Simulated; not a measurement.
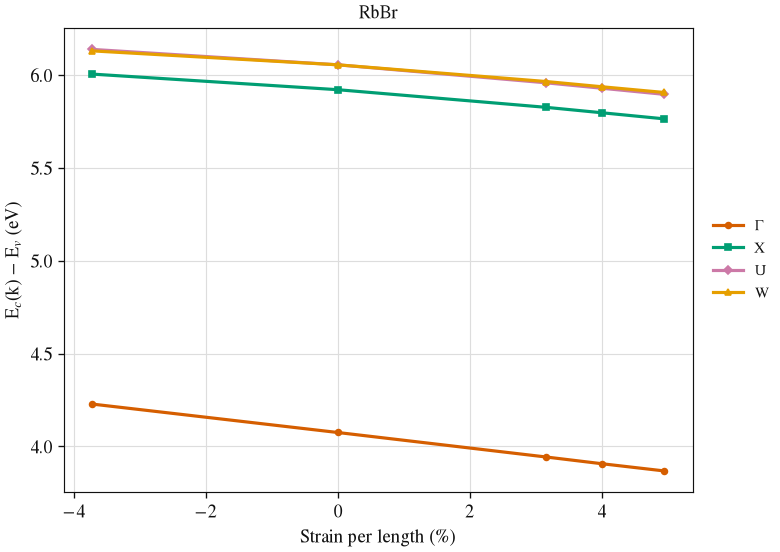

Lowest conduction level at each named k point, counted from the valence-band top at X. The names follow the standardised cell of this lattice; in reduced coordinates of the cell that was run, X is (−0.5, −0.5, 0), U is (−0.375, −0.375, 0.25) and W is (−0.5, −0.25, 0.25).

System: zincblende RbBr, space group F-43m, 2 atoms in the primitive cell, relaxed with r2SCAN; unstrained, cubic a = 7.739 Å. All lengths are scaled by the strain listed; symmetry fixes the atoms. Points keep the names and reduced coordinates of the unstrained primitive cell. Level of theory: PBE, built-in PAW set, no spin polarisation, no spin-orbit coupling, 6×6×6 k mesh, 420 eV cutoff.

How does each level move from −3.72 % to +4.95 %?

Γ falls by 0.36 eV, X falls by 0.25 eV, U falls by 0.24 eV and W falls by 0.22 eV.

How fast do the levels move with strain?

Straight lines through the points have slopes of −42 at Γ, −28 at X, −28 at U and −26 at W (meV for each 1 % of strain).

Which of these conduction levels is lowest, and does that change?

The lowest is the one at Γ, over the whole range, so among these points the gap stays indirect.

The values:
| strain | Γ (eV) | X (eV) | U (eV) | W (eV) |
| --- | --- | --- | --- | --- |
| −3.72 % | 4.23 | 6.01 | 6.14 | 6.13 |
| 0 % | 4.07 | 5.92 | 6.05 | 6.05 |
| +3.16 % | 3.94 | 5.83 | 5.96 | 5.96 |
| +4 % | 3.91 | 5.80 | 5.93 | 5.94 |
| +4.95 % | 3.87 | 5.76 | 5.90 | 5.91 |

Spin-orbit coupling is left out, which matters for Br. LDA, GGA and most meta-GGA functionals understate gaps. The usual form of RbBr is rocksalt.

Run times: 5 timed runs behind this (PBE single point; inputs of 2 atoms) took 0.9 to 1.9 s of wall time each (median 1.2 s), on 4 threads of Arm Neoverse N1 or Arm Neoverse V1 (where recorded). Launch command of the longest: `dft run input.yaml --threads 4 --pin off --max-ram 3686MiB --backend cpu --events-out ev --progress --plain --runs-dir out`. Some hosts were shared with other jobs. The program was a development build.
